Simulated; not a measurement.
# Ge (Pm-3m): further runs, part 2 of 2

The steps go on from the part before.

## (5) Single point, HF

input

```
crystal:
  lattice:
    - [2.71047, 0.0, 0.0]
    - [0.0, 2.71047, 0.0]
    - [0.0, 0.0, 2.71047]
  atoms:
    - { symbol: Ge, position: [0.0, 0.0, 0.0] }
hamiltonian:
  xc: hf
  pseudopotentials: { kind: paw }
kpoints:
  mp_grid: { grid: [5, 5, 5] }
scf:
  occupations: { method: fermi_dirac, width: 0.05 }
output:
  forces: true
  stress: true
  eigenvalues: true
```

Potentials or basis: built-in PAW.

Output:

```text
Warning: output.stress: scf.convergence.dr2_threshold = 1e-7 eV (the SCF's general default) is looser than the 1e-10 eV advised for a printed stress (1e-10 eV for each atom of the cell: 1). What an SCF threshold leaves in a stress goes as its square root, and in the free energy as the threshold itself, and one threshold admits the most on a small cell: of the crystals measured, under no hybrid functional and no lock of the moments, on runs that ended without the residual-converged pass, on stresses that held no estimate of that error, the worst erred by over 100 MPa in a component at 1e-7 eV an atom and by under 5 at 1e-10. Set scf.convergence.dr2_threshold to 1e-10 eV or tighter. The threshold is an SCF's pass mark: one that does not reach it within its budget of iterations ends unconverged, or closes short of it on a stop that the run arms, and scf.convergence.dr2_threshold's page says what that costs each kind of run
Warning: output.stress: scf.exx.energy_threshold = 1e-6 eV is looser than the 1e-8 eV advised for a stress under a hybrid functional (1e-8 eV for each atom of the cell: 1). Every SCF of the exchange loop can meet its threshold on dr2 while the loop round them stops early: no threshold on dr2 bounds what that leaves in the stress. Set scf.exx.energy_threshold to 1e-8 eV or tighter. The threshold is the loop's pass mark: a loop that does not reach it within its budget of cycles ends unconverged, and scf.exx.energy_threshold's page has the law
GPUs: using 1 of 1 available (devices: 1).
Engine: dft, x86_64-unknown-linux-gnu
Pseudopotentials: kind: paw
Pseudopotential: Ge, paw, valence charge 14, recommended cutoff 420 eV (normal), Ge.paw
Functional definition: HF
  exchange = exact_x
  correlation = 0
device memory: the entry about to start is reckoned to put 0.5 GiB on a device that reports 37.6 GiB free (of which the cap on the GPU budget leaves the run 18.0 GiB)
GPU FFT provider: cuFFT
GPU libraries: cuBLAS 13.8.2, cuFFT 12.4.0, cuSOLVER 12.3.4
Crystal: 1 atoms, lattice volume = 19.913 Å³
Basis set: ecut = 420 eV, 389 PW (Γ)
Bands: 11, of which v1, the nominal top of the filled ones, is band 7 counted from 1 (6 counted from 0)
Symmetry: 48 space group operations
Space group: Pm-3m (ITA 221), of the structure as read, at distance tolerance 2.7e-5 Å
k-points: 10 of 125
Non-local potential: Ge, projectors of the file, l = 0: 2, l = 1: 2, l = 2: 3, l = 3: 1
PAW form: soft (Blöchl's): semilocal exchange-correlation on the pseudo side does not see the compensation charge
PAW frozen core: Ge, regenerated for the run's functional, and the local potential with it (the file was generated under x = pbe(κ = 0.804, μ = 0.2195149727645171), c = pbe(β = 0.06672455060314922))
PAW one-centre angular grid: Ge, 590 points (default); XC on 64 Gauss nodes
Initial density: superposition of atomic densities (neutral atoms: chi_scale 0, normalization atom), corrected by the library's trained network
Initial wavefunctions: pseudopotential atomic-orbital guess
GPU buffer pool allocated for 8000 grid points (all kernels)
GPU transforms: local potential and band sums: pruned to the plane-wave sphere, on 18×18×18
Functional: x = pbe(κ = 0.804, μ = 0.2195149727645171), c = none, warm-up for x = 0 pbe(κ = 0.804, μ = 0.2195149727645171) + 1 exact, c = none
SCF iter   1: F=—  HF=-4252.234677 eV  |F-HF|=—  |Δ(HF+E_count)|=         —  Δρ=1.08e-2  dr2=8.08e-3  ethr=1.77e-3  ⟨swp⟩=7.0  Hψ=466  notcnv=0
preconditioner: auto → none  [insulator: Δε(μ)=0.963 eV  Ē_g=26.945 eV  σ=0.050 eV  W_gap=0.96  n_scr=6 (ndim 8)  ℏωp=31.1 eV  f_vac=0.000  D(μ)=0.31/eV (n_scr^D=0)]
[... 87 lines left out ...]
SCF 6 converged in 2 iterations: F = -4255.454016 eV  dr2 = 2.75e-9
  Residual-converged pass: ⟨swp⟩=2.0  Hψ=127  notcnv=0  max |occ|·‖R‖ = 2.4e-6 eV (tolerance 2.4e-6 eV)  dr2=2.75e-9  dr2_onsite=7.45e-10  max |Δocc| = 0.0e0
hybrid outer 5: dexx = +1.471e-8 eV, tail = 7.71e-9 eV, Δε = 3.99e-4 eV (about 1.28e-4 eV left of the loop's levels), ΔF = 2.37e-30 eV/Å (tail 2.19e-30)
hybrid SCF converged: 5 outer / 26 inner (+7 warm-up), last move |dexx| = 1.47e-8 eV, tail = 7.71e-9 eV
Stability not checked: this state was not tested for a lower state beside it, because the functional holds exact exchange (a hybrid, or Hartree-Fock), whose exchange loop this test does not read (fock_operator; see scf.lower_state_search)
Free energy (F): -4255.454016 eV
Frozen-core exchange: fock
Harris-Foulkes:  -4255.454016 eV  (|F-HF|=2.33e-9)
Internal energy: -4255.450690 eV  (E = F + TS)
E sigma→0 (E₀):  -4255.452353 eV
Entropy (-TS):   -0.003326 eV (-3.326 meV/atom)
Fermi energy:    9.343735 eV
--- Per-component energies (eV) ---
  E_band       = -278.736388
  E_kinetic    = 107.257555
  E_local      = -2221.191295  (includes V_loc(G=0)·N_el)
  E_nonlocal   = 411.584823
  E_hartree    = 979.519350
  E_xc         = 0.000000
  E_vxc        = 0.000000  (∫ρ·V_xc dr)
  E_exx        = -241.312039  (= α·E_x^exact, valence–valence)
  E_paw        = -1812.678330  (= ΣΔE_a)
  E_vpaw       = -52.799077  (= ΣTr[D̂ρ^β])
  E_aug_tail   = 0.000273  (compensation charges beyond the density's cutoff)
  E_ewald      = -1477.196068
  E_core_change = -1.434960  (= ΣΔE_core)
  E_smearing   = -0.003326  (= −TS)
  E_closure    = 0.000000  (closes the sum)
  Σ components = -4255.454016   (vs F -4255.454016, Δ=0.00e0)
--- Forces (eV/Å), atoms counted from 1 ---
  atom   1  Ge    -0.00000000     0.00000000     0.00000000
  max |Σ_I F_I| component: 3.94e-30 eV/Å
--- Stress (GPa, compression-positive) ---
        4.600581      -0.000000       0.000000
        0.000000       4.600581       0.000000
        0.000000       0.000000       4.600581
  P = ⅓ Tr σ = 4.6006 GPa (46.006 kbar)
--- Band table (eV; the first three rows and the last of 10) ---
  k-point 0: bands = ["-28.7687", "-28.7687", "-28.5165", "-28.5165", "-28.5165", "-9.5829", "22.7682", "22.7682", "22.7682", "25.7906", "25.7906"]
  k-point 1: bands = ["-28.7642", "-28.7049", "-28.5389", "-28.5389", "-28.5147", "-8.4267", "14.5194", "23.6553", "23.6553", "26.6038", "28.6781"]
  k-point 2: bands = ["-28.7569", "-28.6004", "-28.5756", "-28.5756", "-28.5118", "-5.2269", "3.1758", "25.8001", "25.8001", "28.7954", "30.9307"]
  k-point 9: bands = ["-28.6442", "-28.6432", "-28.6432", "-28.4838", "-28.4838", "4.3959", "12.7696", "12.7696", "16.1500", "22.7473", "23.3316"]
```

It took 16 s on 1 × NVIDIA H100 80GB HBM3 with 2 threads of AMD EPYC 7R13 (Zen 3), shared host; peak memory 1.5 GiB.

Results:

| Property | Result |
| --- | --- |
| Free energy | -4255.4540 eV |
| Pressure | 4.6 GPa |
| Band gap on the k mesh | none (metal or under the smearing width) |

Caveat: the k mesh is coarse (spacing up to 0.46 Å⁻¹), so the values aren't converged, least of all with exact exchange; the PAW data sets come from PBE, with cores solved anew for the run's functional, which leaves a small shift of forces and pressure; the thresholds are loose for stress.

## (6) Relaxation of cell and atoms, HF

input: that of step 5 with these lines changed.

```diff
@@ -18 +18,9 @@
   eigenvalues: true
+  write_density: true
+  write_potential: true
+  elf: true
+  volumetric_format: npy
+relax:
+  f_tol: 0.01
+  max_steps: 40
+  cell: { stress_tol: 0.05 }
```

Potentials or basis: built-in PAW.

It took 21 s on 1 × NVIDIA H100 80GB HBM3 with 2 threads of AMD EPYC 7R13 (Zen 3), shared host; peak memory 1.5 GiB.

It converged, with:

```yaml
Free_energy: -4255.4700 eV
Relaxed_volume: 21.09 Å³/atom
Relaxed_cell: a = 2.763 Å, b = 2.763 Å, c = 2.763 Å, α = 90.00°, β = 90.00°, γ = 90.00°
Space_group_after_relaxing_to_0.05_Å: Pm-3m (No. 221)
Energy_gained_by_relaxing: 16.0 meV/atom
Ionic_steps: 5
Pressure_after_relaxing: 0.0 GPa
Band_gap_on_the_k_mesh: none (metal or under the smearing width)
```

The path:
| step | energy change (eV) | largest force (eV/Å) | volume (Å³) |
| --- | --- | --- | --- |
| 1 | 0.0000 | 0.0000 | 19.91 |
| 2 | -0.0137 | 0.0000 | 21.46 |
| 3 | -0.0153 | 0.0000 | 21.13 |
| 4 | -0.0153 | 0.0000 | 21.09 |
| 5 | -0.0160 | 0.0000 | 21.09 |

Final structure:
```cif
data_structure
_symmetry_space_group_name_H-M 'P 1'
_symmetry_Int_Tables_number 1
_cell_length_a 2.7631
_cell_length_b 2.7631
_cell_length_c 2.7631
_cell_angle_alpha 90.000
_cell_angle_beta 90.000
_cell_angle_gamma 90.000
_cell_volume 21.09
loop_
_atom_site_label
_atom_site_type_symbol
_atom_site_fract_x
_atom_site_fract_y
_atom_site_fract_z
_atom_site_occupancy
Ge1 Ge 0.00000 0.00000 0.00000 1
```

Levels at points of the mesh, in eV from the Fermi level:
```csv
k point,band 4,band 5,band 6,band 7,band 8,band 9
"(0.00, 0.00, 0.00)",-37.86,-37.86,-18.31,13.04,13.04,13.04
```

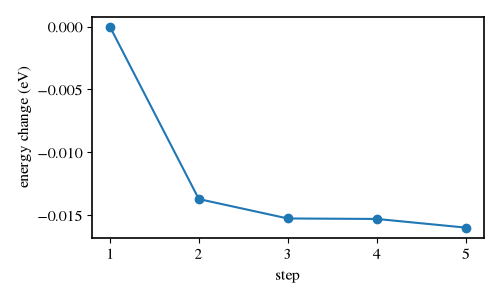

Energy along the run.

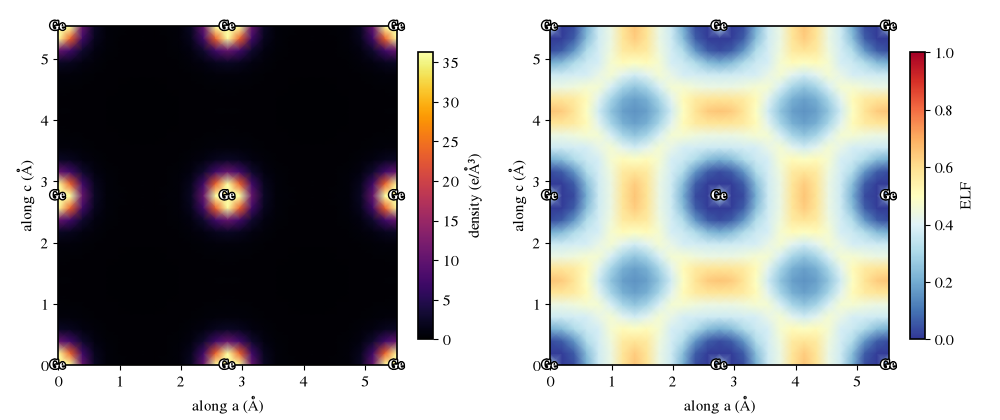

Density (left) and ELF (right) in the ac plane at y = 0.000 (fractional), which holds Ge. Only atoms in the plane are labelled; the density scale stops at 36.25 e/Å³. Both are smooth PAW fields of the valence electrons: close to the nuclei they are not physical.

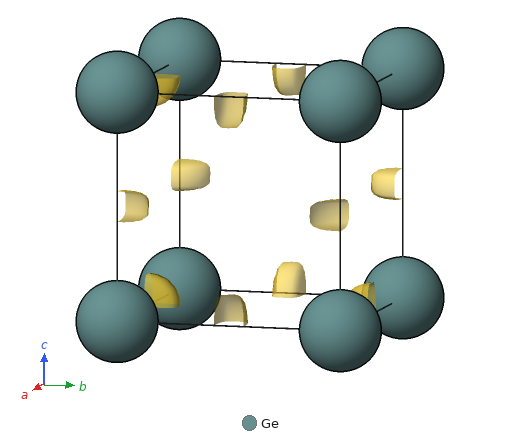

Surface of ELF = 0.59, just under the lower of the main maxima, in one cell; it is cut at the cell's faces.

The highest ELF values outside the cores: 0.65 on the Ge–Ge line, 1.4 Å from Ge.

Caveat: the k mesh is coarse (spacing up to 0.46 Å⁻¹), so the values aren't converged, least of all with exact exchange; the plane-wave basis is chosen anew once the cell has moved, so the energies of steps on either side of that aren't comparable; the PAW data sets come from PBE, with cores solved anew for the run's functional, which leaves a small shift of forces and pressure.

## (7) The runs side by side

| task | level | cell | cutoff (eV) | gap on the mesh (eV) | pressure (GPa) |
| --- | --- | --- | --- | --- | --- |
| single point | r2SCAN0 | as given | 500 | none | -2.4 |
| single point | r2SCANh | as given | 500 | none | -1.7 |
| single point | r2SCAN50 | as given | 500 | none | -3.6 |
| single point | HF | as given | 420 | none | 4.6 |
| relaxation of cell and atoms | HF | relaxed | 420 | none | 0.0 |

Alike in all rows: potentials or basis built-in PAW; no spin polarisation; k mesh 5 × 5 × 5; smearing fermi-dirac 0.05 eV; the mesh is coarse, so values aren't converged.

Caveats: all runs use coarse meshes; the PAW data sets come from PBE, with cores solved anew for the run's functional, which leaves a small shift of forces and pressure; the thresholds are loose for stress (some runs); the plane-wave basis is chosen anew once the cell has moved, so the energies of steps on either side of that aren't comparable (some runs).

Absolute energies hang on the potentials; compare differences alone.
